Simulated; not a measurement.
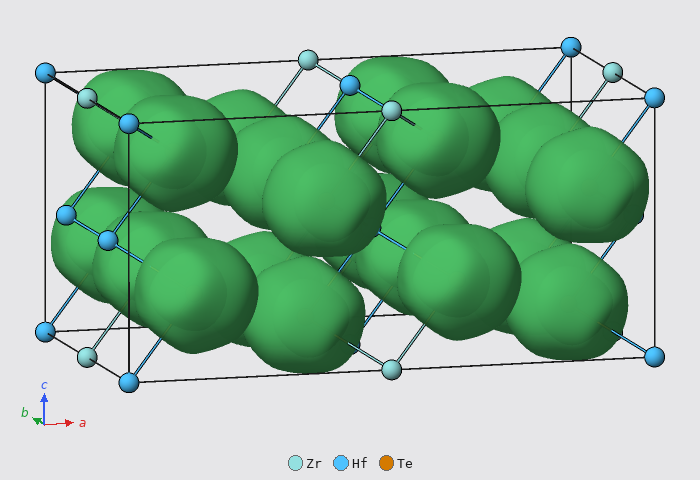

Figure. Hf₃ZrTe₈. Isosurface of the ELF at 0.55 (green), seen slightly off an axis. Only the valence region is drawn (cores and ρ < 0.01 e/Å³ removed). Sticks mark near contacts.

Space group C2/m; a structure generated by program, which may or may not match a known phase.

The calculation used an electronic-structure code, DFT PBE, scalar-relativistic, plane waves, PAW.

```
Zr Hf Te
1.0
    14.31803    0.00000   -0.00338
     0.00000    7.95378    0.00000
    -0.00239    0.00000    6.89034
Zr Hf Te
2 6 16
Direct
  0.00000 0.50000 0.00000
  0.50000 0.00000 0.00000
  0.00000 0.00000 0.00000
  0.50000 0.50000 0.00000
  0.00000 0.25047 0.50000
  0.50000 0.75047 0.50000
  0.00000 0.74953 0.50000
  0.50000 0.24953 0.50000
  0.12364 0.00000 0.33318
  0.62364 0.50000 0.33318
  0.12441 0.50000 0.33552
  0.62441 0.00000 0.33552
  0.12431 0.24845 0.83225
  0.62431 0.74845 0.83225
  0.12431 0.75155 0.83225
  0.62431 0.25155 0.83225
  0.37569 0.25155 0.16775
  0.87569 0.75155 0.16775
  0.37569 0.74845 0.16775
  0.87569 0.24845 0.16775
  0.37636 0.50000 0.66682
  0.87636 0.00000 0.66682
  0.37559 0.00000 0.66448
  0.87559 0.50000 0.66448
```

Identify the bonds, lone pairs and shells in this picture.

The surface consists of 16 regions wrapped around Te (the valence shell of each), counted in one cell of 24 atoms. Any copies at cell faces, edges or corners count once. Profiles from the grid: Hf–Te (2.90 Å): the ELF peaks at about 0.70 in the valence shell of Te, 1.3 Å from its nucleus, and is about 0.60 at the midpoint. Zr–Te (2.92 Å): the ELF peaks at about 0.70 in the valence shell of Te, 1.3 Å from its nucleus, and is about 0.55 at the midpoint.

Does the calculation give a band gap?

It has no gap at the Fermi level at this level of theory.

Timing: the PBE single point behind this (12 atoms in its input) took 6.8 min of wall time on 4 threads of Intel Xeon at 2.5 GHz (Skylake/Cascade Lake), with a peak memory of 5 GiB. Command: `dft run input.yaml --threads 4 --pin off --max-ram 8192MiB --backend cpu --events-out ev --progress --plain --runs-dir out`. The host was shared with other jobs. The program was a development build.
